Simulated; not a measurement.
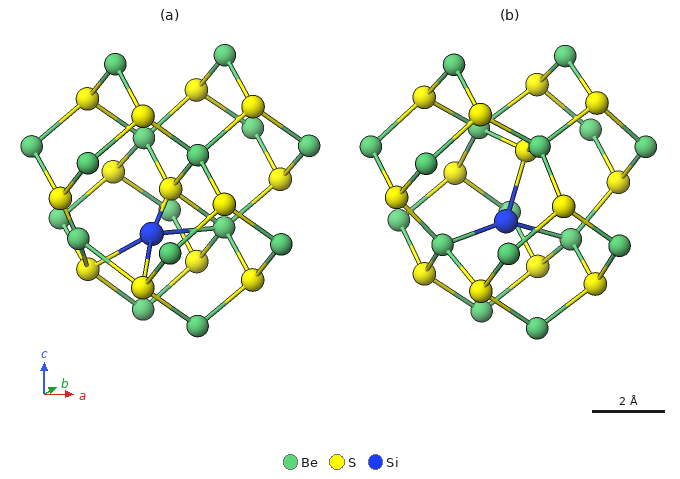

The structure of a defect cell of composition Be₃₂S₃₂Si before (left) and after (right) a relaxation, at one scale.

A ball-and-stick model of the atoms within 4.2 Å of the atom that moves most (axes of the cell of the calculation (origin shifted)), seen slightly off an axis.

Computed with DFT, PBEsol, PAW, plane waves. Set-up: plane-wave cutoff 420 eV; k-point mesh 1 × 1 × 1; mesh shifted by (0.25, 0.25, 0.25); no spin polarisation; atoms relaxed in a fixed cell; force threshold 0.03 eV/Å; at most 80 steps.

Question: Describe what moved and what it gained.

Answer: Over 12 accepted moves (14 points after the start) the energy falls by 26.132 eV per cell of the calculation. The largest force component goes from 67 to 0.012 eV/Å. The line search rejected the trial step at point 10 of the run, counted from 0. 1 step only repeated the SCF at the same geometry. The atom that moves furthest is an S atom (1.16 Å along [1 1 3]). Largest moves by element: S 1.16 Å, Be 0.78 Å, Si 0.55 Å. The lattice vectors keep their values. Near-neighbour distances that change, for instance: Be–S 2.057 → 2.946 Å, S–S 3.429 → 2.708 Å, Be–S 1.316 → 2.026 Å, S–Si 1.361 → 2.053 Å. Bond angles that change, for instance: Be–S–Be 110.6° → 140.5°, S–Be–Si 145.4° → 116.6°, S–Be–S 110.9° → 82.4°.

The run behind this (65 atoms in its input, 3 SCF iterations) needed 38 s on 8 threads of AMD EPYC 9R45. The command was `dft run in.yaml --threads 8 --pin off --max-ram 13300MiB --runs-dir r --events-out ev --progress --plain`. The host was shared with other jobs. The program was a development build.
